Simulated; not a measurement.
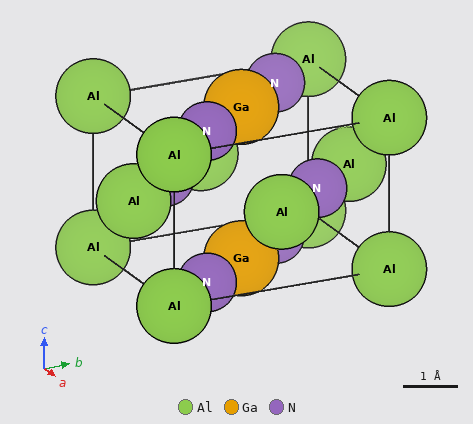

Spheres-only drawing of the structure, looking slightly off an axis. The simulation cell is outlined; an atom on or near a face, edge or corner is repeated at each equivalent position.

The run was set up as follows:
```yaml
crystal:
  lattice:
    - [2.9155567435, -4.122652353, 0.0]
    - [2.9155567435, 4.122652353, 0.0]
    - [0.0, 0.0, 2.9153484584]
  atoms:
    - { symbol: Al, position: [0.0, 0.0, 0.0] }
    - { symbol: Al, position: [0.0, 0.5, 0.5] }
    - { symbol: Al, position: [0.5, 0.0, 0.5] }
    - { symbol: Ga, position: [0.5, 0.5, 0.0] }
    - { symbol: "N", position: [0.7536510857, 0.2463489143, 0.0] }
    - { symbol: "N", position: [0.2463489143, 0.7536510857, 0.0] }
    - { symbol: "N", position: [0.7574888669, 0.7574888669, 0.5] }
    - { symbol: "N", position: [0.2425111331, 0.2425111331, 0.5] }
basis:
  ecutwfc: 420
kpoints:
  mp_grid: { grid: [6, 6, 8] }
  band_path:
    path:
      - [[0.0, 0.0, 0.0], [-0.5, 0.5, 0.0], [-0.37503442, 0.62496558, 0.0]]
      - [[0.37503442, 0.37503442, 0.0], [0.0, 0.0, 0.0], [0.0, 0.0, 0.5], [0.37503442, 0.37503442, 0.5]]
      - [[-0.37503442, 0.62496558, 0.5], [-0.5, 0.5, 0.5], [-0.5, 0.5, 0.0]]
      - [[0.0, 0.0, 0.0], [0.0, 0.5, 0.0], [0.0, 0.5, 0.5], [0.0, 0.0, 0.5], [-0.5, 0.5, 0.5]]
    npoints: 14
hamiltonian:
  xc: pbe
scf:
  occupations: { method: gaussian, width: 0.02 }
  n_extra_bands: 20
output:
  forces: true
  stress: true
  eigenvalues: true
  populations: true
  dos: { projected: true, de: 0.02, nscf_kmesh: { grid: [9, 9, 12] } }
  bader: true
  write_density: true
  write_potential: true
  elf: true
  volumetric_format: npy
```
Run as:
```sh
dft run input.yaml --threads 1 --pin off --max-ram 2560MiB --backend cpu --events-out ev --progress --plain --runs-dir out
```

Setup: DFT PBE, scalar-relativistic, plane waves, PAW; wavefunction cutoff 420 eV, a 6×6×8 k-point grid, Gaussian smearing of 0.02 eV, no spin polarisation.

How charged are the atoms, by the Bader scheme?

Al +2.48 e; Ga +1.67 e; N -2.34 to -2.21 e.

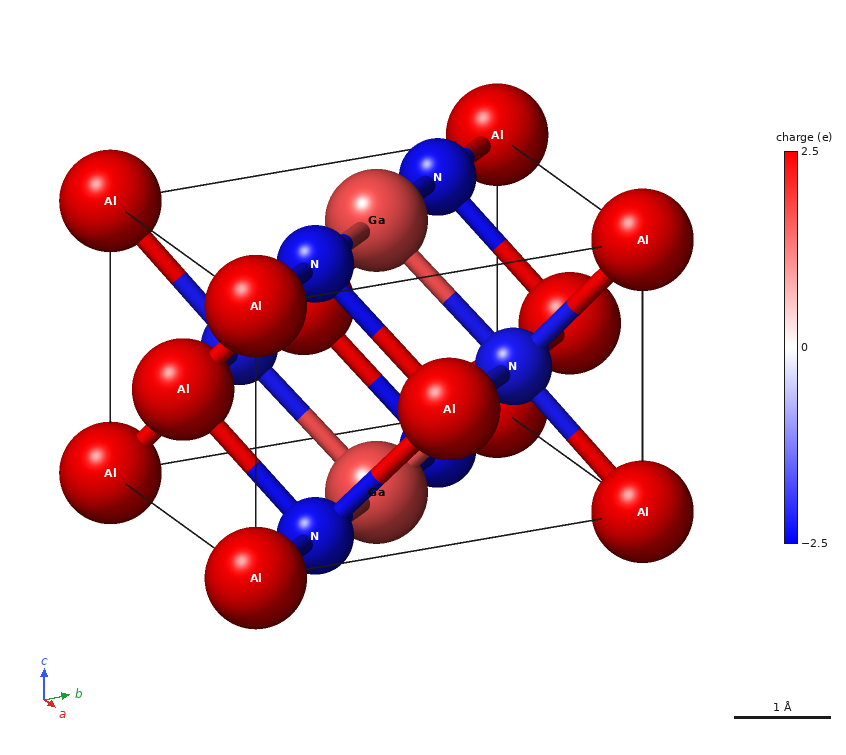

The atoms coloured by those charges.

Provenance: a structure type filled with these elements by a generator (whether the compound takes this form wasn't checked). Earlier steps of the study may have refined or changed the cell and positions. It was run through an electronic-structure code as a DFT input.

The PBE single point behind this (8 atoms in its input) took 2.2 min on one thread of Intel Xeon at 2.7 GHz, with a peak memory of 0.56 GiB. The host was shared, and the program was a development build.
